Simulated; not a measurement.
## Energy of Ir along an even scaling of the cell

System: Ir (1 atom in the cell).
Method: DFT, revPBE, plane waves (420 eV) with PAW, scalar-relativistic, no spin polarisation.

The 5 runs differ only in the geometry, by an even scaling of the cell at fixed fractional positions.

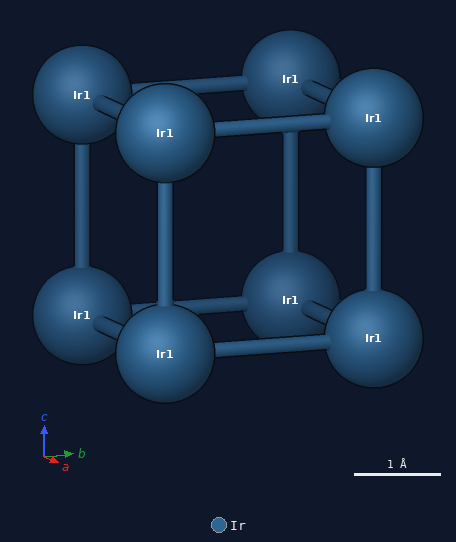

Figure 1. The structure of run 3 (ball-and-stick view of the cell of the calculation, seen slightly off an axis; atoms are numbered from 1 in the order of the input).

**Input of run 3**
```yaml
crystal:
  lattice:
    - [2.6153050397, 0.0, 0.0]
    - [0.0, 2.6153050397, 0.0]
    - [0.0, 0.0, 2.6153050397]
  atoms:
    - { symbol: Ir, position: [0.0, 0.0, 0.0] }
hamiltonian:
  xc: revpbe
  pseudopotentials:
    kind: paw
    paw:
      Ir: "pseudopotentials/Ir.paw"
basis:
  ecutwfc: 420
  fft_grid_basis: typed
kpoints:
  mp_grid: { grid: [14, 14, 14], shift: [0, 0, 0] }
magnetization:
  spin_polarized: false
scf:
  occupations: { method: fermi_dirac, width: 0.1 }
  lower_state_search: "off"
output:
  stress: true
```

Run 4 differs from it as follows:
```diff
-    - [2.6153050397, 0.0, 0.0]
-    - [0.0, 2.6153050397, 0.0]
-    - [0.0, 0.0, 2.6153050397]
+    - [2.6484136816, 0.0, 0.0]
+    - [0.0, 2.6484136816, 0.0]
+    - [0.0, 0.0, 2.6484136816]
```

**Results, with one run withheld**

```tsv
run	volume per atom (Å³)	free energy per atom, from the lowest run given (meV)	pressure (GPa)
1	15.136	207.13	40.61
2	15.824	70.84	23.54
3	17.888	0.00	−8.68
4	18.576	?	?
5	19.264	127.85	−20.13
```

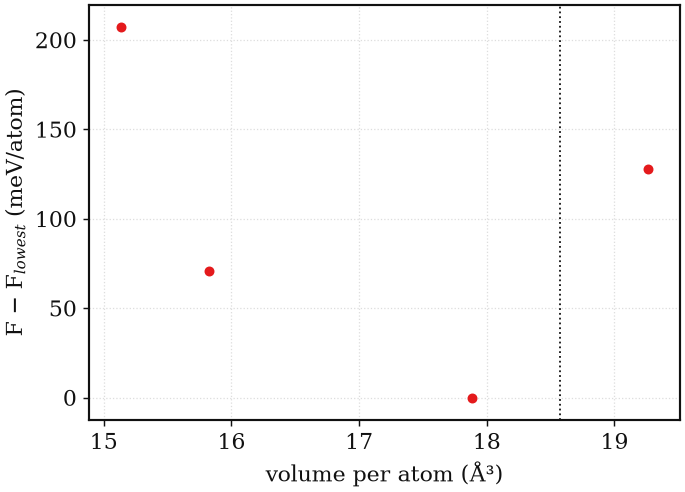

Figure 2. Free energy per atom of the runs given; the dotted line marks run 4.

Fit the runs given and predict run 4.

A quadratic polynomial in V^(−2/3) (the Birch–Murnaghan form), fitted to the 4 runs given, misses them by at most 2.47 meV per atom. With x = V^(−2/3) − 0.15186 Å⁻², it reads F = −16.166 + 4603.4 x + 1.26e+06 x² (meV per atom). At run 4 it gives 49.79 meV per atom, and the run itself gives 51.68. The slope of the fit gives a pressure −dF/dV of −15.42 GPa there, and the run prints −15.13 GPa. The two needn't agree exactly: the fit is approximate, and the printed stress carries an error of its own. The fit has its minimum at 17.208 Å³ per atom, where V d²F/dV² gives 235 GPa: the bulk modulus at this level, since symmetry fixes the shape and the positions.

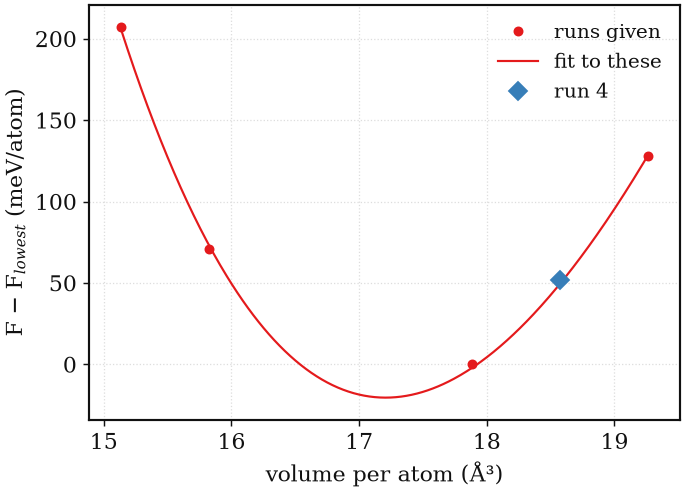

Figure 3. The fit and the withheld run.

**Output, shortened to warnings, some set-up lines, iterations and results (run 4)**
```
Basis set: ecut = 420 eV, 365 PW (Γ)
Symmetry: 48 space group operations
k-points: 120 of 2744
Initial density: superposition of atomic densities (neutral atoms: chi_scale 0, normalization atom), corrected by the library's trained network
[...]
SCF iter   1: F=—  HF=-11943.856891 eV  |F-HF|=—  |Δ(HF+E_count)|=         —  Δρ=3.58e-3  dr2=5.34e-4  ethr=1.77e-3  ⟨swp⟩=4.9  Hψ=8316  notcnv=0
SCF iter   2: F=—  HF=-11943.857758 eV  |F-HF|=—  |Δ(HF+E_count)|=   8.67e-4  Δρ=1.95e-3  dr2=1.89e-4  ethr=3.14e-6  ⟨swp⟩=2.1  Hψ=2952  notcnv=0
SCF iter   3: F=—  HF=-11943.858194 eV  |F-HF|=—  |Δ(HF+E_count)|=   4.36e-4  Δρ=2.49e-4  dr2=9.54e-6  ethr=1.11e-6  ⟨swp⟩=2.0  Hψ=1983  notcnv=0
SCF iter   4: F=—  HF=-11943.858189 eV  |F-HF|=—  |Δ(HF+E_count)|=   4.80e-6  Δρ=1.20e-4  dr2=2.46e-6  ethr=5.61e-8  ⟨swp⟩=2.3  Hψ=2418  notcnv=0
SCF iter   5: F=—  HF=-11943.858189 eV  |F-HF|=—  |Δ(HF+E_count)|=   2.74e-7  Δρ=3.80e-5  dr2=2.46e-7  ethr=1.45e-8  ⟨swp⟩=2.2  Hψ=2172  notcnv=0
SCF iter   6: F=-11943.858189 eV  HF=-11943.858189 eV  |F-HF|=5.11e-9  |Δ(HF+E_count)|=   6.44e-9  Δρ=9.13e-6  dr2=1.18e-8  ethr=5.88e-10  ⟨swp⟩=4.0  Hψ=4622  notcnv=0
SCF 1 converged in 6 iterations: F = -11943.858189 eV  dr2 = 1.18e-8
SCF converged after 6 iterations
Free energy (F): -11943.858189 eV
Harris-Foulkes:  -11943.858189 eV  (|F-HF|=5.11e-9)
Internal energy: -11943.803752 eV  (E = F + TS)
E sigma→0 (E₀):  -11943.830970 eV
Entropy (-TS):   -0.054437 eV (-54.437 meV/atom)
Fermi energy:    18.066230 eV
--- Per-component energies (eV) ---
  E_band       = -195.552423
  E_kinetic    = 618.924351
  E_local      = -1457.094003  (includes V_loc(G=0)·N_el)
  E_nonlocal   = 73.629429
  E_hartree    = 548.613563
  E_xc         = -265.680259
  E_vxc        = -296.626561  (∫ρ·V_xc dr)
  E_paw        = -9233.026770  (= ΣΔE_a)
  E_vpaw       = -231.617277  (= ΣTr[D̂ρ^β])
  E_aug_tail   = 0.000069  (compensation charges beyond the density's cutoff)
  E_ewald      = -2229.146937
  E_core_change = -0.023195  (= ΣΔE_core)
  E_smearing   = -0.054437  (= −TS)
  E_closure    = -0.000000  (closes the sum)
  Σ components = -11943.858189   (vs F -11943.858189, Δ=0.00e0)
--- Stress (GPa, compression-positive) ---
      -15.128314       0.000000       0.000000
        0.000000     -15.128314       0.000000
        0.000000       0.000000     -15.128314
  P = ⅓ Tr σ = -15.1283 GPa (-151.283 kbar)
```

Notes: Spin–orbit coupling is left out, which matters for Ir.

Cost: 5 timed runs behind this (revPBE equation of state) took 0.77 to 1.2 s of wall time each (median 0.78 s), on 2 threads of Arm Neoverse V2. The hosts were shared, so the times are rough. The program was a development build.
